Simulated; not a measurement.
## Run report: Ga4P, single-point calculation

The run: single-point calculation of Ga4P (P4/nbm, 10 atoms in the cell). Method and program: DFT, PBE, plane waves, PAW, no spin polarisation.

The structure was made by a generator, so it may or may not be a known phase.

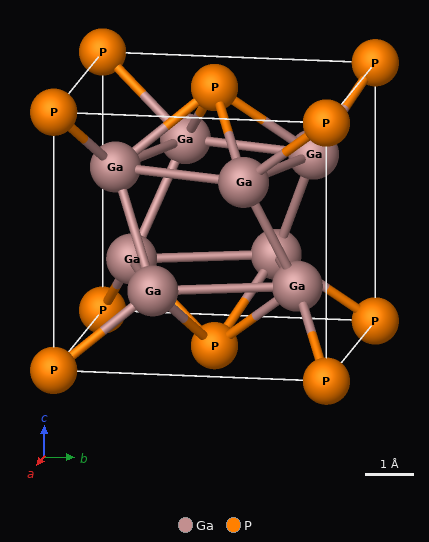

Fig. 1: The input geometry (ball-and-stick view of the cell of the calculation, seen slightly off an axis). An atom can appear more than once, as a periodic image.

## Summary

```json
{"quantity": "outcome", "value": "converged"}
{"quantity": "space group (tolerance 0.01 Å)", "value": "P4/nbm (125)"}
{"quantity": "electrons treated", "value": "114"}
{"quantity": "free energy", "value": "−31775.1504 eV"}
{"quantity": "Fermi energy", "value": "9.234 eV"}
{"quantity": "gap on the k-point mesh", "value": "none (metallic)"}
{"quantity": "pressure", "value": "0.06 GPa"}
{"quantity": "largest force (length of the vector)", "value": "0.019 eV/Å"}
{"quantity": "hardware", "value": "1 thread of AMD EPYC (Zen 3), 189 GiB of memory available, shared host"}
{"quantity": "wall time", "value": "41 s"}
{"quantity": "peak memory", "value": "0.56 GiB"}
```

## Notes

Settings noted for this run: kpoints.mp_grid.shift set to [0.5, 0.5, 0.5]; scf.initial_density.chi_scale set to 0.1.

## The input
```yaml
crystal:
  lattice:
    - [5.8369200329, 0.0, 0.0]
    - [0.0, 5.8369200329, 0.0]
    - [0.0, 0.0, 5.5764440203]
  atoms:
    - { symbol: Ga, position: [0.6664066481, 0.8335933519, 0.2829391019] }
    - { symbol: Ga, position: [0.8335933519, 0.3335933519, 0.2829391019] }
    - { symbol: Ga, position: [0.1664066481, 0.3335933519, 0.7170608981] }
    - { symbol: Ga, position: [0.8335933519, 0.6664066481, 0.7170608981] }
    - { symbol: Ga, position: [0.6664066481, 0.1664066481, 0.7170608981] }
    - { symbol: Ga, position: [0.3335933519, 0.8335933519, 0.7170608981] }
    - { symbol: Ga, position: [0.3335933519, 0.1664066481, 0.2829391019] }
    - { symbol: Ga, position: [0.1664066481, 0.6664066481, 0.2829391019] }
    - { symbol: P, position: [0.5, 0.5, 0.0] }
    - { symbol: P, position: [0.0, 0.0, 0.0] }
basis:
  ecutwfc: 420
kpoints:
  mp_grid: { grid: [6, 6, 8], shift: [0.5, 0.5, 0.5] }
hamiltonian:
  xc: pbe
scf:
  occupations: { method: gaussian, width: 0.1 }
  initial_density: { chi_scale: 0.1 }
output:
  forces: true
  eigenvalues: true
  stress: true
```

Command:
```bash
dft run input.yaml --threads 1 --pin off --max-ram 2560MiB --backend cpu --events-out ev --progress --plain --runs-dir out
```

## The program's output
```
Engine: dft, x86_64-unknown-linux-gnu
Pseudopotentials: kind: paw
Pseudopotential: Ga, paw, valence charge 13, recommended cutoff 420 eV (normal), Ga.paw
Pseudopotential: P, paw, valence charge 5, recommended cutoff 420 eV (normal), P.paw
Functional definition: PBE
  parameter kappa = 0.804
  parameter beta = 0.06672455060314922
  exchange = pbe_x(kappa = kappa, mu = beta*pi^2/3)
  correlation = pbe_c(beta = beta)
Crystal: 10 atoms, lattice volume = 189.987 Å³
Basis set: ecut = 420 eV, 3759 PW (Γ), exchange–correlation on 80×80×80 points (8 copies of the dense FFT grid, shifted against one another)
Bands: 69, of which v1, the nominal top of the filled ones, is band 57 counted from 1 (56 counted from 0)
Symmetry: 16 space group operations
Space group: P4/nbm (ITA 125), of the structure as read, at distance tolerance 5.7e-5 Å
k-points: 24 of 288
Non-local potential: Ga, projectors of the file, l = 0: 2, l = 1: 2, l = 2: 3, l = 3: 1
Non-local potential: P, projectors of the file, l = 0: 2, l = 1: 2, l = 2: 2
PAW form: soft (Blöchl's): semilocal exchange-correlation on the pseudo side does not see the compensation charge
PAW one-centre angular grid: Ga, 590 points (default); XC on 64 Gauss nodes
PAW one-centre angular grid: P, 110 points (default); XC on 64 Gauss nodes
Initial density: superposition of atomic densities (chi_scale 0.1, normalization cell, long waves kept (reshape's long-wave potential 0.03 eV rms))
Initial wavefunctions: pseudopotential atomic-orbital guess
Functional: x = pbe(κ = 0.804, μ = 0.2195149727645171), c = pbe(β = 0.06672455060314922)
SCF iter   1: F=—  HF=-31775.401575 eV  |F-HF|=—  |Δ(HF+E_count)|=         —  Δρ=2.11e-2  dr2=9.95e-1  ethr=3.10e-3  ⟨swp⟩=6.3  Hψ=6224  notcnv=0
preconditioner: auto → Kerker (q_TF=auto, 2.506 Å⁻¹)  [metal: Δε(μ)=0.022 eV  Ē_g=14.288 eV  σ=0.100 eV  W_gap=0.12  n_scr=56 (ndim 8)  ℏωp=28.8 eV  f_vac=0.000  D(μ)=3.62/eV (n_scr^D=18)]
SCF iter   2: F=—  HF=-31775.230742 eV  |F-HF|=—  |Δ(HF+E_count)|=   1.71e-1  Δρ=1.38e-2  dr2=4.20e-1  ethr=8.73e-4  ⟨swp⟩=2.0  Hψ=2074  notcnv=0  defer=119
SCF iter   3: F=—  HF=-31775.170193 eV  |F-HF|=—  |Δ(HF+E_count)|=   6.05e-2  Δρ=3.72e-3  dr2=3.10e-2  ethr=3.68e-4  ⟨swp⟩=3.0  Hψ=3106  notcnv=0  defer=119
SCF iter   4: F=—  HF=-31775.150784 eV  |F-HF|=—  |Δ(HF+E_count)|=   1.94e-2  Δρ=1.38e-3  dr2=5.00e-3  ethr=2.71e-5  ⟨swp⟩=2.0  Hψ=2906  notcnv=0  defer=119
SCF iter   5: F=—  HF=-31775.150464 eV  |F-HF|=—  |Δ(HF+E_count)|=   3.20e-4  Δρ=4.33e-4  dr2=4.52e-4  ethr=4.38e-6  ⟨swp⟩=2.0  Hψ=2906  notcnv=0  defer=119
SCF iter   6: F=—  HF=-31775.150417 eV  |F-HF|=—  |Δ(HF+E_count)|=   4.70e-5  Δρ=1.31e-4  dr2=6.13e-5  ethr=3.97e-7  ⟨swp⟩=2.0  Hψ=2914  notcnv=0  defer=119
SCF iter   7: F=—  HF=-31775.150424 eV  |F-HF|=—  |Δ(HF+E_count)|=   6.39e-6  Δρ=3.90e-5  dr2=3.07e-6  ethr=5.38e-8  ⟨swp⟩=2.0  Hψ=3028  notcnv=0  defer=119
SCF iter   8: F=—  HF=-31775.150424 eV  |F-HF|=—  |Δ(HF+E_count)|=   6.66e-8  Δρ=1.00e-5  dr2=3.85e-7  ethr=2.69e-9  ⟨swp⟩=2.0  Hψ=2908  notcnv=0  defer=119
SCF iter   9: F=-31775.150424 eV  HF=-31775.150424 eV  |F-HF|=2.34e-8  |Δ(HF+E_count)|=   7.70e-8  Δρ=3.54e-6  dr2=6.33e-8  ethr=8.77e-11  ⟨swp⟩=10.9  Hψ=7751  notcnv=0
SCF 1 converged in 9 iterations: F = -31775.150424 eV  dr2 = 6.33e-8
  greatest PAW one-centre occupation: 0.995 electrons in one spin orbital (limit 2), on the Ga atom at site 7 (counted from 0), in its partial waves of l = 2
SCF converged after 9 iterations
Free energy (F): -31775.150424 eV
Harris-Foulkes:  -31775.150424 eV  (|F-HF|=2.34e-8)
Internal energy: -31775.134127 eV  (E = F + TS)
E sigma→0 (E₀):  -31775.142275 eV
Entropy (-TS):   -0.016297 eV (-1.630 meV/atom)
Fermi energy:    9.234448 eV
--- Per-component energies (eV) ---
  E_band       = -307.010575
  E_kinetic    = 1055.289719
  E_local      = -15282.947547  (includes V_loc(G=0)·N_el)
  E_nonlocal   = 3446.738470
  E_hartree    = 7161.060669
  E_xc         = -676.951329
  E_vxc        = -585.271701  (∫ρ·V_xc dr)
  E_paw        = -17024.406057  (= ΣΔE_a)
  E_vpaw       = -3262.931339  (= ΣTr[D̂ρ^β])
  E_aug_tail   = -0.000886  (compensation charges beyond the density's cutoff)
  E_ewald      = -10453.917167
  E_smearing   = -0.016297  (= −TS)
  E_closure    = -0.000000  (closes the sum)
  Σ components = -31775.150424   (vs F -31775.150424, Δ=0.00e0)
--- Forces (eV/Å), atoms counted from 1 ---
  atom   1  Ga    -0.00514060     0.00514060     0.01733028
  atom   2  Ga     0.00514060     0.00514060     0.01733028
  atom   3  Ga    -0.00514060     0.00514060    -0.01733028
  atom   4  Ga     0.00514060    -0.00514060    -0.01733028
  atom   5  Ga    -0.00514060    -0.00514060    -0.01733028
  atom   6  Ga     0.00514060     0.00514060    -0.01733028
  atom   7  Ga     0.00514060    -0.00514060     0.01733028
  atom   8  Ga    -0.00514060    -0.00514060     0.01733028
  atom   9  P      0.00000000     0.00000000    -0.00000000
  atom  10  P      0.00000000     0.00000000     0.00000000
  max |Σ_I F_I| component: 1.73e-17 eV/Å
--- Stress (GPa, compression-positive) ---
        0.120580       0.000000       0.000000
        0.000000       0.120580       0.000000
        0.000000       0.000000      -0.058008
  P = ⅓ Tr σ = 0.0611 GPa (0.611 kbar)
--- Band table (eV; the first three rows and the last of 24) ---
  k-point 0: bands = ["-5.8324", "-5.7908", "-5.7855", "-5.7571", "-5.7525", "-5.7503", "-5.7459", "-5.7385", "-5.7294", "-5.7132", "-5.7065", "-5.7032", "-5.7029", "-5.6974", "-5.6934", "-5.6919", "-5.6848", "-5.6698", "-5.6557", "-5.6517", "-5.6188", "-5.6176", "-5.6133", "-5.6124", "-5.5997", "-5.5975", "-5.5939", "-5.5840", "-5.5673", "-5.5649", "-5.5556", "-5.5479", "-5.5438", "-5.5388", "-5.5339", "-5.5103", "-5.5086", "-5.5080", "-5.4925", "-5.4888", "-3.1752", "-1.2641", "1.2977", "1.6621", "2.1787", "2.3956", "3.3372", "5.0168", "5.0825", "5.6284", "5.8051", "6.5331", "6.6740", "7.2997", "7.4015", "7.7987", "8.1391", "8.9576", "9.0569", "9.8434", "10.2626", "10.6192", "10.7214", "11.5776", "11.8430", "12.2521", "13.1343", "14.6374", "15.4568"]
  k-point 1: bands = ["-5.8184", "-5.7961", "-5.7807", "-5.7597", "-5.7569", "-5.7542", "-5.7509", "-5.7401", "-5.7280", "-5.7152", "-5.7122", "-5.7054", "-5.7049", "-5.6958", "-5.6907", "-5.6889", "-5.6825", "-5.6728", "-5.6603", "-5.6552", "-5.6331", "-5.6183", "-5.6172", "-5.6007", "-5.5980", "-5.5968", "-5.5910", "-5.5847", "-5.5671", "-5.5663", "-5.5535", "-5.5481", "-5.5438", "-5.5416", "-5.5268", "-5.5086", "-5.5045", "-5.5032", "-5.4911", "-5.4877", "-3.0844", "-1.2301", "0.5186", "1.8063", "2.3042", "3.2808", "3.4387", "4.5672", "4.8546", "5.1727", "5.7130", "6.0651", "6.3548", "7.3324", "7.9994", "8.3929", "8.4058", "8.6698", "9.6410", "9.7136", "9.9172", "10.7091", "11.2255", "11.6358", "12.5535", "12.9845", "14.0473", "14.4843", "14.8229"]
  k-point 2: bands = ["-5.8001", "-5.7924", "-5.7765", "-5.7718", "-5.7638", "-5.7552", "-5.7505", "-5.7426", "-5.7230", "-5.7167", "-5.7148", "-5.7094", "-5.7081", "-5.7011", "-5.6913", "-5.6864", "-5.6777", "-5.6771", "-5.6679", "-5.6652", "-5.6588", "-5.6156", "-5.6133", "-5.5953", "-5.5939", "-5.5890", "-5.5859", "-5.5833", "-5.5702", "-5.5671", "-5.5559", "-5.5516", "-5.5432", "-5.5400", "-5.5185", "-5.5095", "-5.4969", "-5.4959", "-5.4893", "-5.4863", "-2.9326", "-1.1805", "-0.1347", "2.0923", "2.5506", "3.4859", "3.9514", "4.0778", "4.2555", "5.2660", "5.3597", "5.9598", "6.1257", "6.9956", "7.7399", "8.2718", "9.0537", "9.3663", "9.6665", "9.9518", "10.3775", "11.0297", "12.3420", "12.4991", "12.8427", "13.4285", "13.8952", "14.0596", "14.4054"]
  k-point 23: bands = ["-5.8200", "-5.8139", "-5.8007", "-5.7939", "-5.7685", "-5.7656", "-5.7537", "-5.7477", "-5.7260", "-5.7152", "-5.7147", "-5.7141", "-5.7071", "-5.6998", "-5.6919", "-5.6819", "-5.6736", "-5.6671", "-5.6544", "-5.6488", "-5.6404", "-5.6305", "-5.6264", "-5.6170", "-5.5865", "-5.5859", "-5.5757", "-5.5725", "-5.5652", "-5.5548", "-5.5522", "-5.5462", "-5.5403", "-5.5374", "-5.5079", "-5.5021", "-5.4896", "-5.4886", "-5.4850", "-5.4809", "-1.9672", "-1.8292", "0.8386", "1.1661", "1.6967", "1.7852", "1.9480", "2.5078", "6.0616", "6.8360", "7.0627", "7.8268", "8.1701", "8.4679", "8.4862", "8.9518", "9.4180", "10.0257", "10.2871", "10.4709", "10.5682", "10.9184", "11.2464", "11.5540", "11.8013", "11.9914", "12.2025", "12.5283", "12.9008"]
```

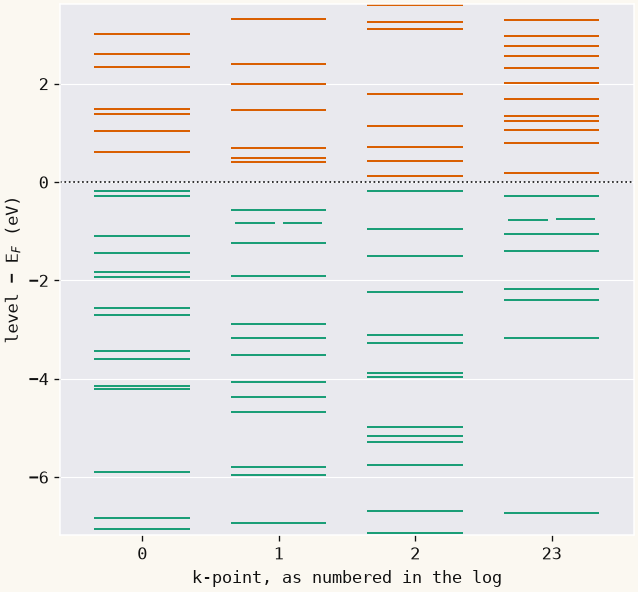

Fig. 2: Kohn–Sham levels near the Fermi level (dotted) at the few k-points that the log prints; levels within 0.02 eV of each other stand side by side. The system is metallic on the full mesh.
